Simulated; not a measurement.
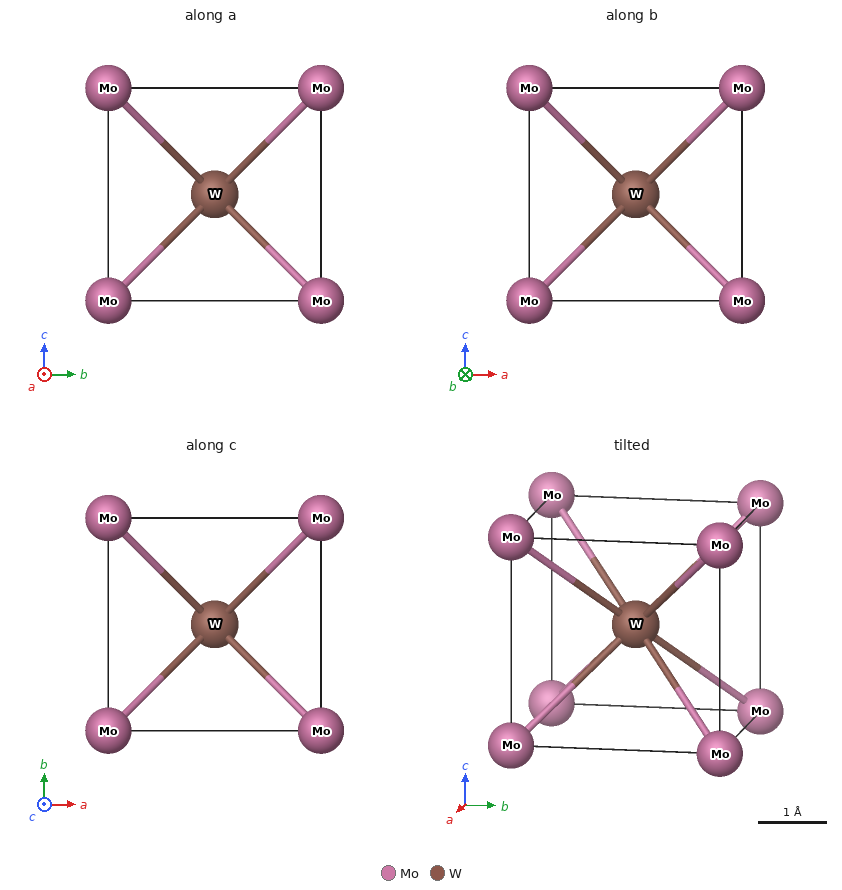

Shown here is a ball-and-stick view of the crystal, taken along the a axis, along the b axis, along the c axis and slightly off an axis. The frame is the conventional unit cell; atoms at its boundary are shown with their periodic copies.

Lattice parameters: a = 3.172 Å, b = 3.172 Å, c = 3.172 Å, α = 90.00°, β = 90.00°, γ = 90.00°.

### Turn the picture into a table of Wyckoff sites.

Space group Pm-3m (No. 221).
```tsv
atom	site	x	y	z
Mo	1a	0.0000	0.0000	0.0000
W	1b	0.5000	0.5000	0.5000
```

Its origin is a random cell made by a generator, so it need not be a real form of the compound. Earlier steps of the study, as a rule a relaxation of our own, may have changed the cell and positions, so they can lie some per cent off the listed ones. A calculation with the program used it as input.

Time and hardware: the PBE single point behind this (4 atoms in its input) took 17 s of wall time on one thread of Intel Xeon at 2.5 GHz (Skylake/Cascade Lake), with a peak memory of 0.4 GiB. The host was shared with other jobs. The program was a development build.
